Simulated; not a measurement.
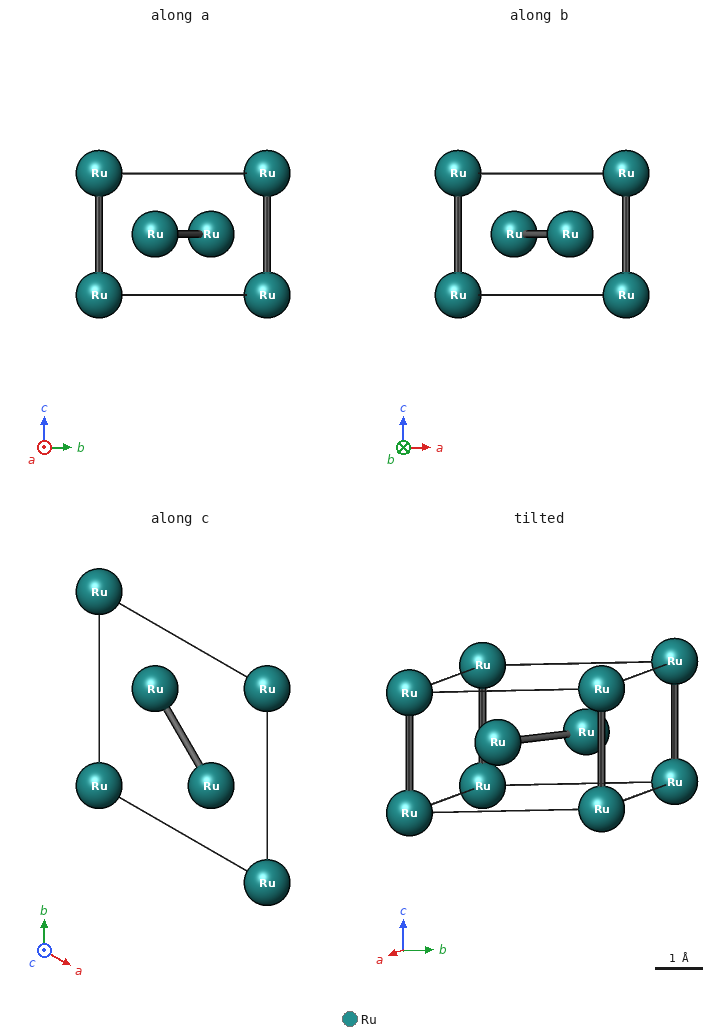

Structure drawing (ball-and-stick), viewed along the a axis, along the b axis, along the c axis and slightly off an axis. Lines trace the edges of the conventional unit cell.

Lattice parameters: a = 4.1987 Å, b = 4.1987 Å, c = 2.6343 Å, α = 90.000°, β = 90.000°, γ = 120.000°.

> Reconstruct the structure as a CIF with its space group and independent sites.

```cif
data_structure
_symmetry_space_group_name_H-M 'P 6/m m m'
_symmetry_Int_Tables_number 191
_cell_length_a 4.1987
_cell_length_b 4.1987
_cell_length_c 2.6343
_cell_angle_alpha 90.000
_cell_angle_beta 90.000
_cell_angle_gamma 120.000
_cell_volume 40.22
loop_
_atom_site_label
_atom_site_type_symbol
_atom_site_symmetry_multiplicity
_atom_site_Wyckoff_symbol
_atom_site_fract_x
_atom_site_fract_y
_atom_site_fract_z
_atom_site_occupancy
Ru1 Ru 1 a 0.0000 0.0000 0.0000 1
Ru2 Ru 2 d 0.3333 0.6667 0.5000 1
```

The initial geometry was a structure type filled with this element by a generator (whether the element takes this form wasn't checked). Earlier steps of the study may have refined or changed the cell and positions. It was run through an electronic-structure code as a DFT input.

The run behind this (3 atoms in its input) took 4.3 s on 2 threads (processor not recorded). The program was a development build.
